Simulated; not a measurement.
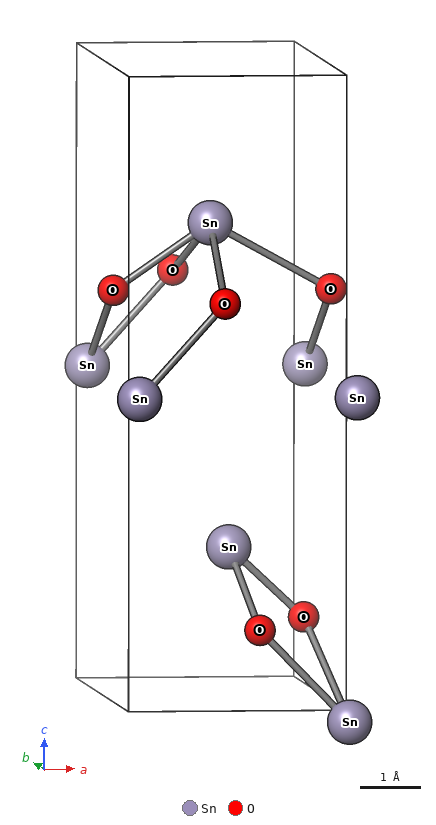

An orthographic ball-and-stick view of the structure, slightly off an axis. The parallelepiped is the simulation cell. Finite groups of bonded atoms are drawn whole.

```
CELL_PARAMETERS angstrom
2.40136 2.76693 0.01504
2.43399 -2.79546 0.00621
-0.04726 -0.01716 -10.77285
ATOMIC_POSITIONS crystal
Sn 0.01966 0.01600 0.98030
Sn 0.04026 0.95791 0.49413
Sn 0.50215 0.53156 0.74054
Sn 0.56829 0.45085 0.23416
O 0.43436 0.96547 0.64301
O 0.62772 0.09926 0.12133
O 0.05562 0.52755 0.63530
O 0.91114 0.44524 0.12344
```

Level of theory and settings: DFT, PAW plane waves, PBEsol, plane waves up to 420 eV, a 5×5×2 k-point mesh, Fermi-Dirac smearing of 0.1 eV, no spin polarisation. The pressure of the cell is 20 GPa.

Question: State the Bader charges by element.

Answer: Sn +0.85 to +1.29 e; O -1.19 to -0.95 e.

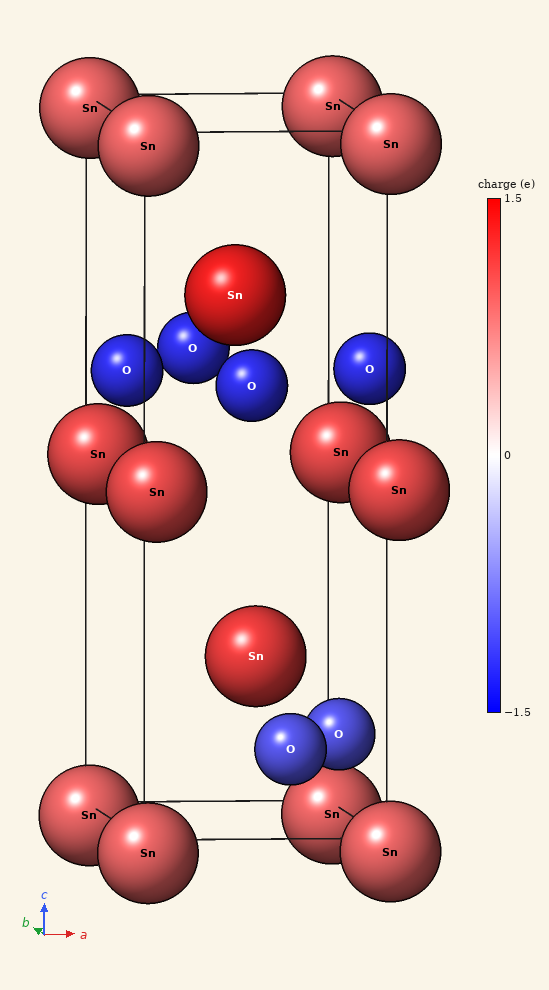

The atoms coloured by those charges.

The structure is a generated cell, made by putting these elements into a known structure type (the compound may or may not exist in this form), with the atoms shaken; no relaxation was done. It went into a calculation with the program.

At this level of theory the cell isn't at rest (compressed, at 20 GPa and force components up to 12.8 eV/Å), so its distances can differ from those at equilibrium, the more so the softer the solid.

Time and hardware: the run behind this (8 atoms in its input) needed 70 s on one thread (processor not recorded). The program was a development build.
